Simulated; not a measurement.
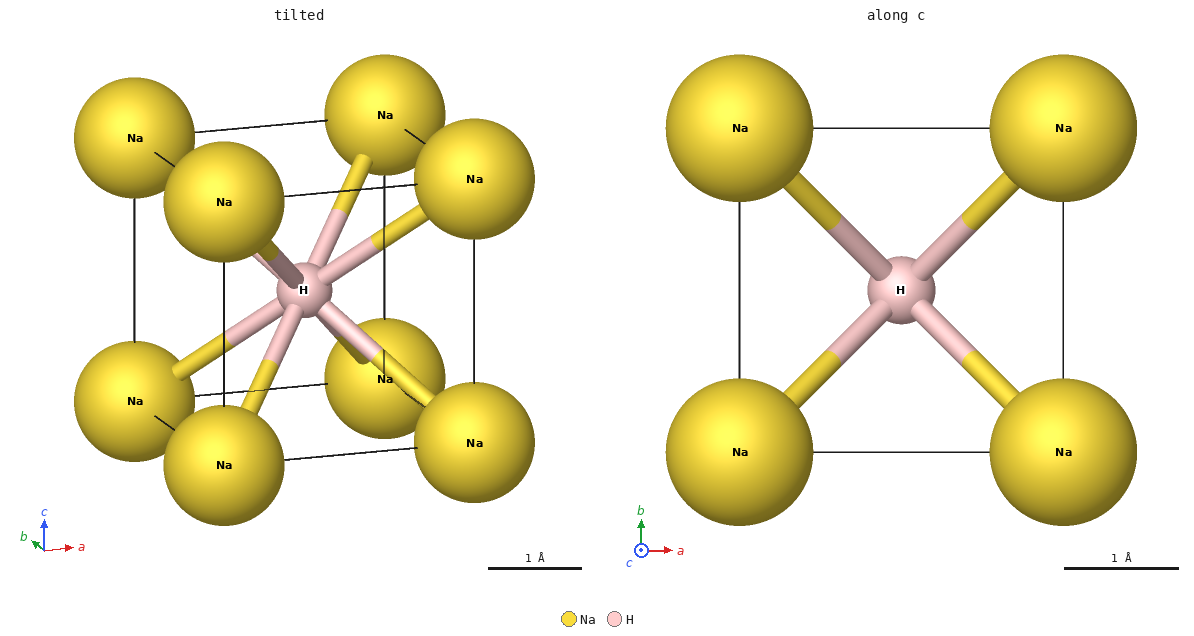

Shown here is a ball-and-stick view of the crystal, taken slightly off an axis and along the c axis. The wireframe shows the unit cell.

NaH, a = 2.861 Å, b = 2.861 Å, c = 2.932 Å, α = 90.00°, β = 90.00°, γ = 90.00°. Strictly the space group is P4/mmm (No. 123, within 0.01 Å). It is a distorted form of a primitive cubic structure, space group Pm-3m (No. 221) within 0.25 Å: caesium chloride (CsCl, B2) type. The model was built from a structure type filled with these elements by a generator (whether the compound takes this form wasn't checked). The cell was then strained or its atoms displaced on purpose. It went into a calculation with the program.

This one geometry was computed with an electronic-structure code (DFT, plane waves, PAW) at three levels of theory: PBE, HSE06 and r2SCAN. It was relaxed with r2SCAN and then strained.

**How does the band gap change with the level of theory?**

PBE: a gap of 0.87 eV, indirect; r2SCAN: a gap of 1.43 eV, indirect; HSE06: a gap of 1.73 eV, indirect.

**Collect the results in a table.**

| level | cutoff (eV) | k-mesh of the run's cell | gap (eV) | pressure (GPa) |
| --- | --- | --- | --- | --- |
| PBE | 420 | 8×8×8 | 0.87 | 2.3 |
| HSE06 | 420 | 6×6×6 | 1.73 | 1.7 |
| r2SCAN | 500 | 8×8×8 | 1.43 | 1.4 |

Gaps are taken on the k-mesh or band path of each run.

Wall time of the runs with 2 atoms in the input: PBE single point, 0.5 s; r2SCAN single point, 1.2 s; HSE06 single point, 7.3 s. They ran on 4 threads (processor not recorded). This isn't a like-for-like benchmark. The program was a development build.
